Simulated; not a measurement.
System: V.

Input file:

```
crystal:
  lattice:
    - [0.0, 1.8718974557, 1.8718974557]
    - [1.8718974557, 0.0, 1.8718974557]
    - [1.8718974557, 1.8718974557, 0.0]
  atoms:
    - { symbol: V, position: [0.0, 0.0, 0.0] }
hamiltonian:
  xc: rpbe
  pseudopotentials:
    kind: paw
    paw:
      V: "pseudopotentials/V.paw"
basis:
  ecutwfc: 420
  fft_grid_basis: typed
kpoints:
  mp_grid: { grid: [23, 23, 23], shift: [0, 0, 0] }
magnetization:
  spin_polarized: false
scf:
  occupations: { method: fermi_dirac, width: 0.1 }
output:
  stress: true
  write_density: true
  write_potential: true
  elf: true
  volumetric_format: npy
```

Below, planes, directions and counts refer to the conventional cell (a = 3.74 Å, b = 3.74 Å, c = 3.74 Å, α = 90.00°, β = 90.00°, γ = 90.00°).

Space group Fm-3m; set up as V, fcc; a generated structure, not necessarily the stable one; changed on purpose from its base cell (volume × 0.92); computed pressure about 16 GPa in this cell; computed without spin polarisation.

Method: DFT, RPBE, plane waves (420 eV) with PAW, scalar-relativistic.

What can the converged valence pseudo-density and electron localisation function tell about the bonding?

V–V (2.65 Å): ρ at the midpoint is about 0.28 e/Å³; the ELF is about 0.25 at the midpoint (no localised pair shows between them).

Does the calculation give a band gap?

It has no gap at the Fermi level at this level of theory.

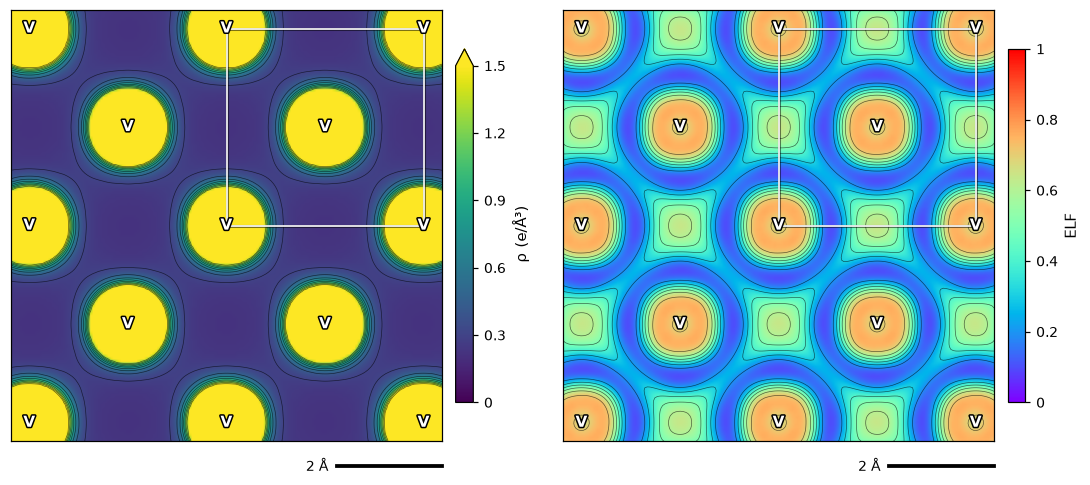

Computed valence pseudo-density and electron localisation function on the (100) plane of the conventional cell, in this order. 

Core electrons are frozen (PAW), and the valence fields are smoothed inside the atomic spheres.

Time and hardware: the RPBE equation of state behind this needed 2.5 s on 2 threads (processor not recorded). The program was a development build.
